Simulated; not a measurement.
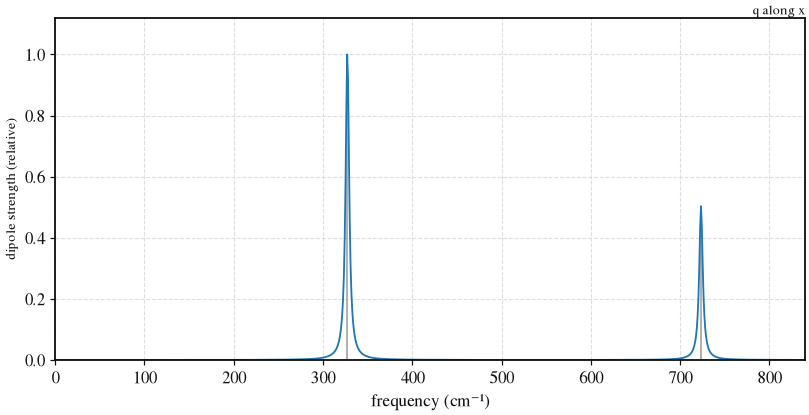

The plot gives the computed polar optical modes, transverse and longitudinal, approaching the zone centre along x for MgO, space group Pm-3m (No. 221) (cell built by us, not taken from a database). Lines are broadened by Lorentzians of 4.8 cm⁻¹ full width; the spectrum is scaled to its strongest line.

The given structure:
```
Mg O
1.0
     2.49260    0.00000    0.00000
     0.00000    2.49260    0.00000
     0.00000    0.00000    2.49260
Mg O
1 1
Direct
  0.00000 0.00000 0.00000
  0.50000 0.50000 0.50000
```

Computed with an electronic-structure code: optical phonons of an insulator on the approach to the zone centre along x, y and z with the field of polar modes, imaginary frequencies are negative; plane waves with PAW datasets. Level: PBE, no spin polarisation.

- wave cutoff: 420 eV
- k mesh: 12×12×12
- occupations: fixed
- pressure: 40.2 GPa

Which of the stronger lines are transverse and which longitudinal?

Answer. The transverse (TO, twofold) lines lie at 327.3 and the longitudinal (LO) ones at 723.4 cm⁻¹, the same along x, y and z by the cubic symmetry.

The PBE phonon run behind this took 1.9 min of wall time on one thread of AMD EPYC 7R43 (Zen 3), with a peak memory of 0.66 GiB. Command: `dft run input.yaml --threads 1 --pin off --max-ram 2560MiB --backend cpu --events-out ev --progress --plain --runs-dir out`. The host was shared, so the time is rough. The program was a development build.
